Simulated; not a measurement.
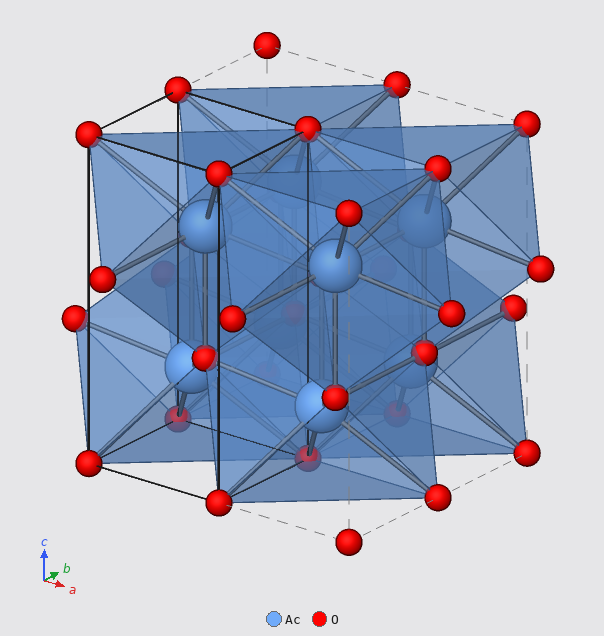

Structure drawing (polyhedral), viewed slightly off an axis. The solid frame is a single conventional unit cell within a 2×2×1 block. Some atoms of the next cells are drawn as well.

Connected in the drawing: Ac–O up to 3.08 Å (cut-off distances).

The composition is Ac2O3.

> What are the neighbours of Ac?

Each Ac has seven O.

> What kind of network do the bonds form?

The bonds build a three-dimensional framework.

Provenance: a structure type known for this compound. The atoms were relaxed in a fixed cell with DFT PBEsol, scalar-relativistic, plane waves, PAW.

A run of the PBEsol relaxation behind this (5 atoms in its input) took 9.6 s of wall time on 4 threads of Arm Neoverse V2, with a peak memory of 0.71 GiB. The host was shared, and the program was a development build.
